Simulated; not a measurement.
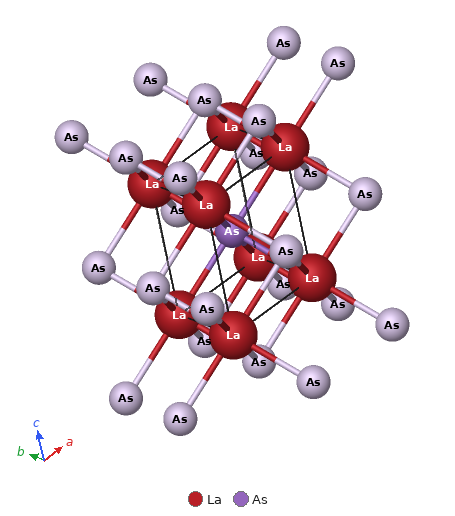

An orthographic ball-and-stick view of the structure, slightly off an axis. One simulation cell is framed, with atoms on its boundary repeated. Periodic images bonded to atoms of the box are shown as well, in fainter colours.

```yaml
crystal:
  lattice:
    - [0.00000, 3.09595, 3.09595]
    - [3.09595, 0.00000, 3.09595]
    - [3.09595, 3.09595, 0.00000]
  atoms:
    - { symbol: La, position: [0.00000, 0.00000, 0.00000] }
    - { symbol: As, position: [0.50000, 0.50000, 0.50000] }
```

Calculation details: unnamed code, DFT, PAW plane waves, r2SCAN; plane-wave cutoff 500 eV, k-grid 9×9×9, Fermi-Dirac smearing of 0.1 eV, no spin polarisation.

### How charged are the atoms, by the Bader scheme?

La +1.69 e; As -1.69 e.

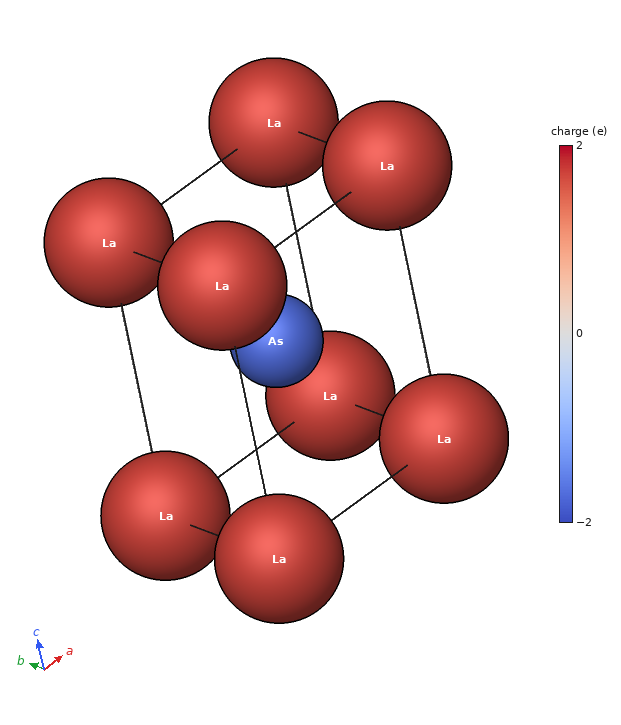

The atoms coloured by those charges.

Shown is a generated cell, made by putting these elements into a known structure type (the compound may or may not exist in this form), as it stood before any relaxation. It went into a calculation with the program.

Time and hardware: the run behind this (2 atoms in its input) needed 18 s on one thread (processor not recorded). The program was a development build.
